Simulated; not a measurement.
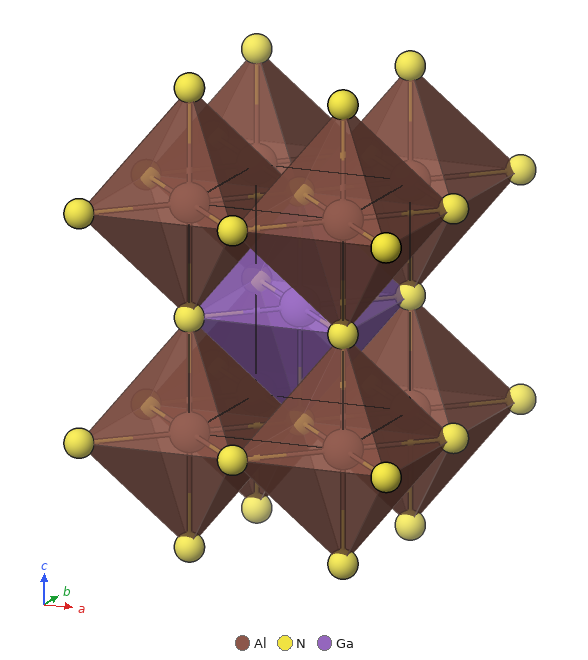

Polyhedral representation of a periodic structure, projected slightly off an axis. The conventional unit cell is outlined; an atom on or near a face, edge or corner is repeated at each equivalent position. Some atoms of the next cells are drawn as well.

AlGaN$_{2}$, space group P4/mmm (No. 123), a = 2.752 Å, b = 2.752 Å, c = 3.896 Å, α = 90.00°, β = 90.00°, γ = 90.00°. The initial geometry was a structure type filled with these elements by a generator (whether the compound takes this form wasn't checked). The cell was then strained or its atoms displaced on purpose. It went into a calculation with the program.

This one geometry was computed with an electronic-structure code (DFT, plane waves, PAW) at three levels of theory: PBE, r2SCAN and HSE06. It was relaxed with r2SCAN and then strained.

### Which level gives the highest pressure at this volume, and what does that say about its equilibrium volume?

Highest: PBE (76.0 GPa), which points to the largest equilibrium volume. Lowest, with the smallest volume: HSE06 (66.6 GPa). Levels within 0.5 GPa of each other can't be told apart.

### How does the band gap change with the level of theory?

PBE: a gap of 2.45 eV, indirect; r2SCAN: a gap of 3.09 eV, indirect; HSE06: a gap of 4.02 eV, indirect.

### Collect the results in a table.

| level | cutoff (eV) | k-mesh of the run's cell | gap (eV) | pressure (GPa) |
| --- | --- | --- | --- | --- |
| PBE | 420 | 8×8×6 | 2.45 | 76.0 |
| r2SCAN | 500 | 8×8×6 | 3.09 | 68.5 |
| HSE06 | 420 | 6×6×4 | 4.02 | 66.6 |

Gaps are taken on the k-mesh or band path of each run.

Wall-clock times with 4 atoms in the input: PBE single point, 0.81 s; r2SCAN single point, 2.1 s; HSE06 single point, 19 s. They ran on 4 threads (processor not recorded). This isn't a like-for-like benchmark. The program was a development build.
